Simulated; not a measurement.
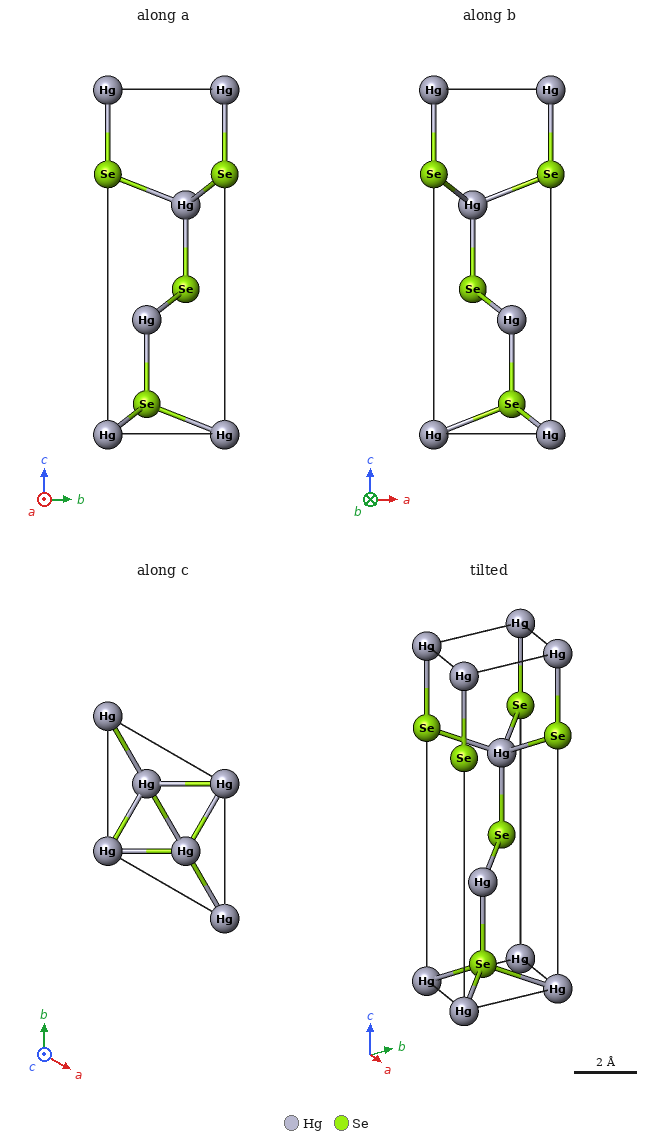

The image is a ball-and-stick drawing of a crystal, viewed along the a axis, along the b axis, along the c axis and slightly off an axis. Thin lines show the conventional unit cell, with boundary atoms drawn in all their periodic places.

Lattice parameters: a = 4.374 Å, b = 4.374 Å, c = 11.169 Å, α = 90.00°, β = 90.00°, γ = 120.00°.

Write down what is shown as a table of Wyckoff sites, with free fractional coordinates to two decimals.

Space group R3m:H (No. 160).
| atom | site | x | y | z |
| --- | --- | --- | --- | --- |
| Hg | 3a | 0.6667 | 0.3333 | 0.33 |
| Se | 3a | 0.6667 | 0.3333 | 0.09 |

Origin of the cell: a structure type filled with these elements by a generator (whether the compound takes this form wasn't checked). The cell was then strained or its atoms displaced on purpose. An electronic-structure calculation with the program was run on it.

The PBE single point behind this (2 atoms in its input) took 3.1 s of wall time on 4 threads of Arm Neoverse V1. The host was shared, and the program was a development build.
